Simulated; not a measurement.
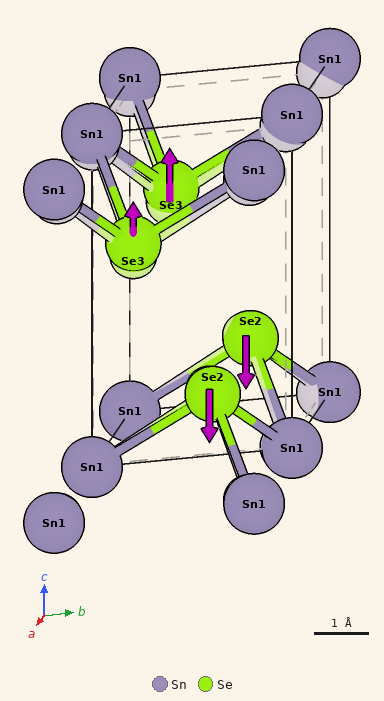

A crystal of SnSe2 (built on the 1T (CdI2) bulk type), drawn pale, and a changed version of it, drawn solid. The purple arrows show how the atoms are displaced (without the part that the change of the cell carries along), magnified 10 times. Besides, all lengths are scaled by +4.0 % (volume +12.5 %). Style: ball-and-stick. Shown: the cell of the calculation, repeated 2 × 1 × 1 with one cell outlined, slightly off an axis.

The calculation used an electronic-structure code, DFT, r2SCAN with spin-orbit coupling, plane waves, PAW. (plane-wave cutoff 500 eV; k-point mesh 12 × 12 × 4; occupations fermi dirac; smearing width 0.02 eV; spin-orbit)

> How are the atoms displaced, and what does the calculation give?

The Se atoms are displaced by 0.11 Å relative to the cell: Se2 0.11 Å along −c. No relaxation follows. Some distances before and after: Se–Sn 2.713 → 2.762 Å. The space group stays P-3m1 (No. 164). The energy rises by 21.2 meV per atom. Pressure: 1.0 GPa before, −2.7 GPa after. The principal stresses (compression positive) are −0.4 GPa along c and −3.9 GPa across it. The largest forces, 0.018 eV/Å, act on Se2 and Se3. The band gap goes from 0.89 to 0.97 eV.

Limits of the set-up: without a dispersion correction the spacing of layers or molecules that only dispersion holds together is unreliable.

Timing: of two timed runs behind this (inputs of 3 atoms), the shorter took 15 s of wall time and the longer 30 s, on one NVIDIA H100 GPU, with 2 threads of AMD EPYC 7R13 (Zen 3). The hosts were shared with other jobs. The program was a development build.
